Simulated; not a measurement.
HfB (P6_3/mmc, No. 194): the geometry relaxed with DFT PBE, scalar-relativistic, plane waves, PAW; the starting structure was generated, so it need not be a known form of this composition.

```
CELL_PARAMETERS angstrom
3.34232 0.00000 0.00000
-1.67116 2.89453 0.00000
0.00000 0.00000 6.14444
ATOMIC_POSITIONS crystal
Hf 0.00000 0.00000 0.00000
Hf 0.00000 0.00000 0.50000
B 0.33333 0.66667 0.25000
B 0.66667 0.33333 0.75000
```

Question: What will a Z-contrast image along [001] show? Simulated incoherent Z contrast: every atom adds Z^1.7 spread by a probe of 1.22 Å full width; channelling and multiple scattering are left out. The display is stretched by a gamma of 0.65; percentages refer to the linear signal. Shot noise and a slight drift were added.

Answer: The columns repeat on a hexagonal net with a repeat of 3.34 Å (plane group p6mm). The brightest columns hold 2 Hf per repeat. The B columns make no clear peak of their own: they are too faint or too near a brighter column. The shortest distance between visible columns is 3.34 Å in projection (between Hf columns). Along the beam the structure repeats every 6.14 Å (by the cell; the image doesn't show it).

```
column  atoms along the beam per repeat  peak brightness
    Hf                             2 Hf            100 %
     B                              1 B             <5 %
```

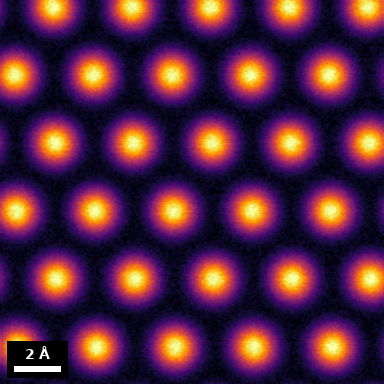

The simulated image.

Timing: the PBE cell relaxation behind this (4 atoms in its input) took 2.1 min of wall time on one thread (processor not recorded). The command was `dft run input.yaml --threads 1 --pin off --max-ram 2560MiB --backend cpu --events-out ev --progress --plain --runs-dir out`. The program was a development build.
